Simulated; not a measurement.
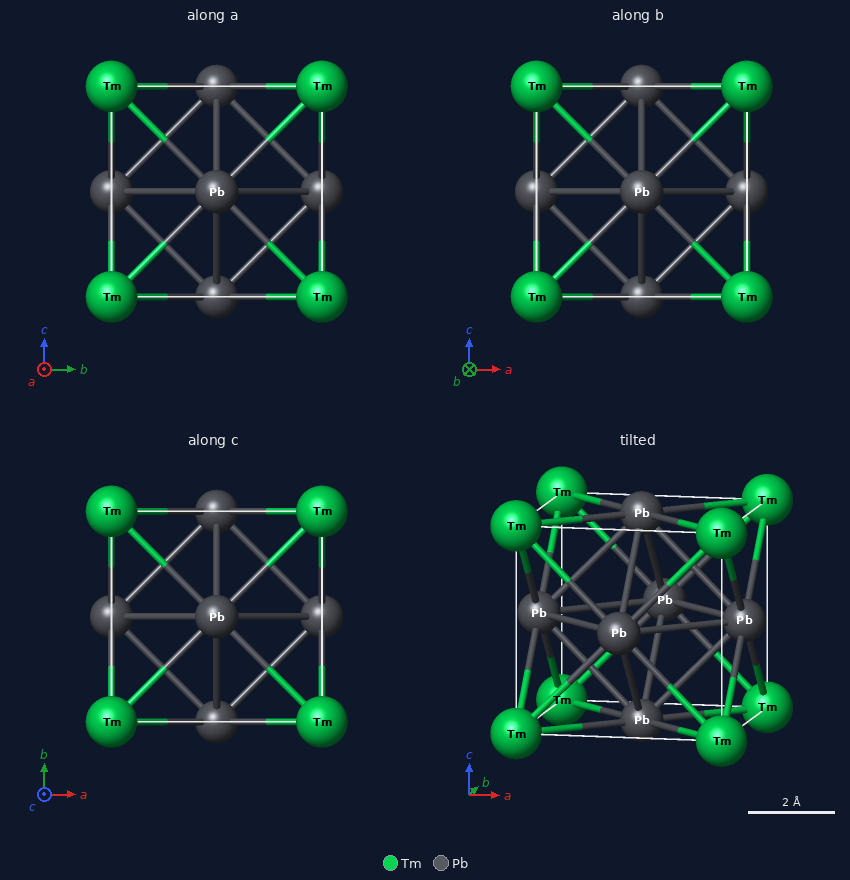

Figure: ball-and-stick view along the a axis, along the b axis, along the c axis and slightly off an axis. The frame is the conventional unit cell; atoms at its boundary are shown with their periodic copies.

Lattice parameters: a = 4.9476 Å, b = 4.9476 Å, c = 4.9476 Å, α = 90.000°, β = 90.000°, γ = 90.000°.

### From the views, write a CIF with its space group and independent sites.

```cif
data_structure
_symmetry_space_group_name_H-M 'P m -3 m'
_symmetry_Int_Tables_number 221
_cell_length_a 4.9476
_cell_length_b 4.9476
_cell_length_c 4.9476
_cell_angle_alpha 90.000
_cell_angle_beta 90.000
_cell_angle_gamma 90.000
_cell_volume 121.11
loop_
_atom_site_label
_atom_site_type_symbol
_atom_site_symmetry_multiplicity
_atom_site_Wyckoff_symbol
_atom_site_fract_x
_atom_site_fract_y
_atom_site_fract_z
_atom_site_occupancy
Tm1 Tm 1 a 0.0000 0.0000 0.0000 1
Pb1 Pb 3 c 0.0000 0.5000 0.5000 1
```

It goes back to a structure type known for this compound. Earlier steps of the study may have refined or changed the cell and positions. It went into a calculation with the program.

The PBE+U single point behind this (4 atoms in its input) needed 32 s (wall time) on 2 threads of Intel Xeon at 2.7 GHz, with a peak memory of 0.75 GiB. Command: `dft run input.yaml --threads 2 --pin off --max-ram 2662MiB --backend cpu --events-out ev --progress --plain --runs-dir out`. The host was shared, so the time is rough. The program was a development build.
